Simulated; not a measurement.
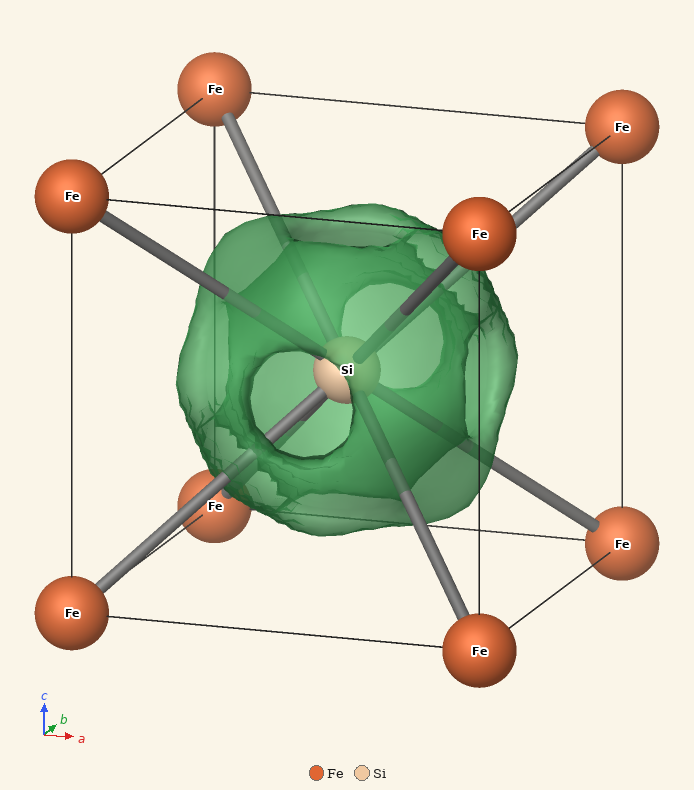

Figure. FeSi. Isosurface of the ELF at 0.55 (green), seen slightly off an axis. Only the valence region is drawn (cores and ρ < 0.01 e/Å³ removed). Sticks mark near contacts.

Space group Pm-3m; a generated structure, not necessarily the stable one; changed on purpose from its base cell (volume × 0.9); computed pressure about 19 GPa in this cell; computed without spin polarisation.

These are results of DFT PBEsol, scalar-relativistic, plane waves, PAW, not measurements.

```xyz
2
Lattice="2.6744 0.0000 0.0000 0.0000 2.6744 0.0000 0.0000 0.0000 2.6744" Properties=species:S:1:pos:R:3 pbc="T T T"
Fe    0.0000    0.0000    0.0000
Si    1.3372    1.3372    1.3372
```

Identify the bonds, lone pairs and shells in this picture.

The ELF exceeds this value in one region wrapped around Si (its valence shell), counted in one cell of 2 atoms. Regions shared between cells count once.

Values along some short contacts:
Fe–Si (2.32 Å): the ELF peaks at about 0.60 in the valence shell of Si, 0.9 Å from its nucleus, and is about 0.40 at the midpoint.

Cost: the PBEsol single point behind this (2 atoms in its input) took 1.7 s of wall time on 3 threads of AMD EPYC 7R43 (Zen 3), with a peak memory of 0.43 GiB. Command: `dft run input.yaml --threads 3 --pin off --max-ram 8192MiB --backend cpu --events-out ev --progress --plain --runs-dir out`. The host was shared with other jobs. The program was a development build.
